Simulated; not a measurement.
VP (space group P6_3/mmc, No. 194): the geometry relaxed with the program, DFT PBEsol, scalar-relativistic, plane waves, PAW; the starting structure was generated, so it need not be a known form of this composition.

```cif
data_structure
_symmetry_space_group_name_H-M 'P6_3/mmc'
_symmetry_Int_Tables_number 194
_cell_length_a 3.3469
_cell_length_b 3.3469
_cell_length_c 11.1173
_cell_angle_alpha 90.000
_cell_angle_beta 90.000
_cell_angle_gamma 120.000
_cell_volume 107.85
loop_
_atom_site_label
_atom_site_type_symbol
_atom_site_symmetry_multiplicity
_atom_site_Wyckoff_symbol
_atom_site_fract_x
_atom_site_fract_y
_atom_site_fract_z
_atom_site_occupancy
V1 V 2 a 0.00000 0.00000 0.00000 1
P1 P 4 f 0.66667 0.33333 0.12665 1
V2 V 2 c 0.33333 0.66667 0.25000 1
```

Bonds are taken as P–V below 2.7 Å. Simplification: prune 0- and 1-connected atoms, fold 2-connected ones into links.

Derive the underlying net.

The result is a trinodal (6,6,6)-connected, three-periodic net: V(2c) is a 6-connected node; V(2a) is a 6-connected node; P is a 6-connected node, in the ratio 1:1:2. It is a single net, without interpenetration.

```json
{"node": "V(2c)", "links": "6", "point symbol": "4⁹·6⁶", "coordination sequence": "6 18 38 66 110 162 222 290 366 450"}
{"node": "V(2a)", "links": "6", "point symbol": "4¹²·6³", "coordination sequence": "6 18 42 74 114 162 222 290 366 450"}
{"node": "P", "links": "6", "point symbol": "4¹²·6³", "coordination sequence": "6 19 40 72 112 163 222 290 366 451"}
```

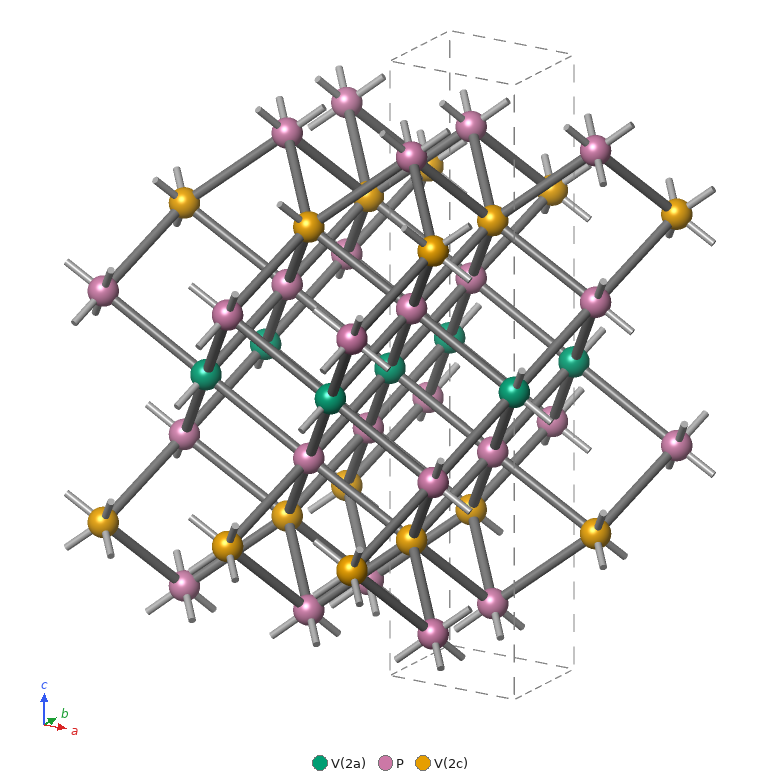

Nodes are coloured by topological kind. Short stubs are edges that leave the cut-out.

Run time: the PBEsol cell relaxation behind this (8 atoms in its input) took 13 s of wall time on 2 threads of AMD EPYC 9R45 (Zen 5), with a peak memory of 0.64 GiB. Launch command: `dft run input.yaml --threads 2 --pin off --max-ram 4096MiB --backend cpu --events-out ev --progress --plain --runs-dir out`. The host was shared with other jobs. The program was a development build.
